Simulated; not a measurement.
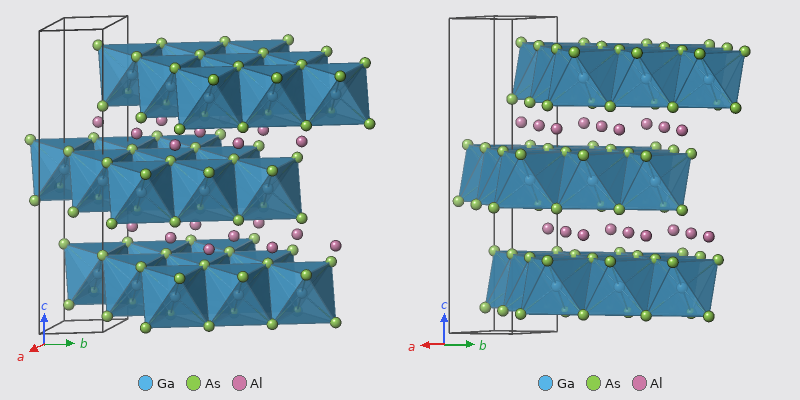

Polyhedra are drawn about Ga (bonds: As–Ga below 3.1 Å); other atoms are plain spheres. Two views of the same piece.

System AlGaAs₂ (space group R-3m, No. 166); source of the atomic positions: coordinates from a relaxation with the program, DFT, PBE, plane waves, PAW; the starting structure was generated, so it need not be a known form of this composition.

**What figure surrounds each Ga atom, and what does it share with the other drawn polyhedra?**

Ga: GaAs6 octahedron, sharing edges with six neighbours.

**How do these polyhedra hang together as a whole?**

They form layers of edge-sharing octahedra parallel to (001). Their corner atoms also have Al as close neighbours (those links are not drawn).

Time and hardware: the PBE relaxation behind this (4 atoms in its input) needed 31 s of wall time on 2 threads of Arm Neoverse V2. The host was shared, and the program was a development build.
